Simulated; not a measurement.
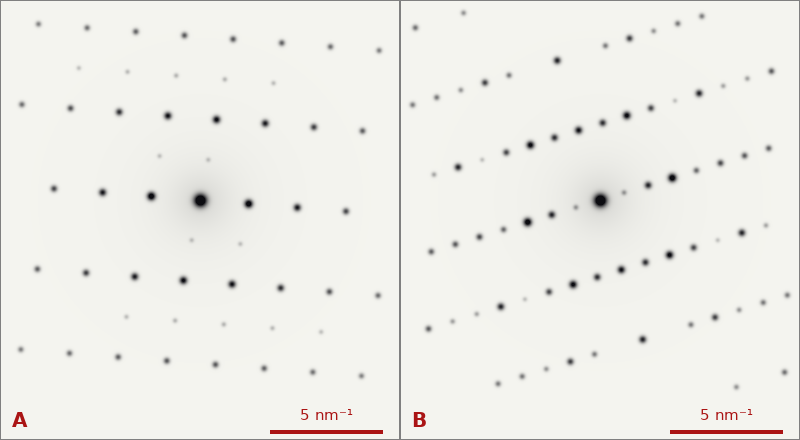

Kinematic electron diffraction patterns (300 kV, B = 0.5 Å², same scale, each along a low-index zone) of two structures of composition I, each relaxed at zero pressure with DFT PBE, scalar-relativistic, plane waves, PAW.

The structures (standard cells):
1. Cmmm (No. 65), a = 6.094 Å, b = 8.898 Å, c = 8.815 Å, 10 atoms; generated start, possibly hypothetical
2. C2/m (No. 12), a = 9.178 Å, b = 4.368 Å, c = 6.675 Å, β = 125.80°, 4 atoms; generated start, possibly hypothetical

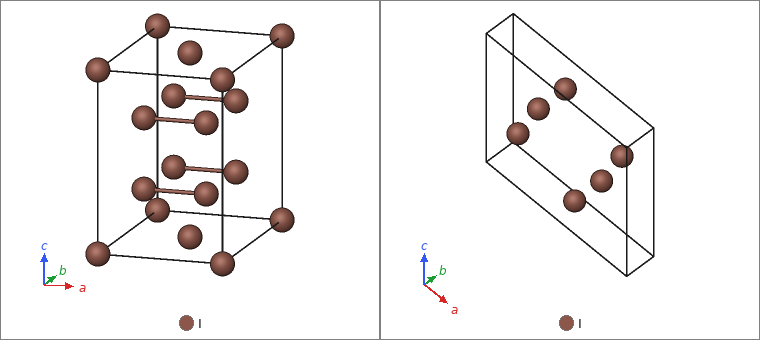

Drawings of the structures 1 to 2, from left to right (each may span several cells).

Q: Which pattern belongs to which structure, and along which zone?

A: A is structure 2 along [010]: oblique net of 0 0 1 (weak) at d = 5.41 Å and -2 0 1 at d = 4.55 Å, 82.8° apart (some points of this net are extinct or too weak to see). B is structure 1 along [010]: rectangular net of 0 0 1 (weak) at d = 8.82 Å and 2 0 0 at d = 3.05 Å, 90.0° apart (some points of this net are extinct or too weak to see).

Q: Which structure lies lowest at this level of theory, and by how much?

A: Structure 2 (C2/m, 54.25 Å³ an atom) is the lowest of these; structure 1 (Cmmm, 47.79 Å³ an atom) lies about 180 meV an atom higher. These are static energies at 0 K; other structures, not shown, may lie lower still.

Timing: of two timed runs behind this (PBE cell relaxation; inputs of 2 to 5 atoms), the shorter took 33 s of wall time and the longer 2 min, on one thread (processor not recorded). The program was a development build.
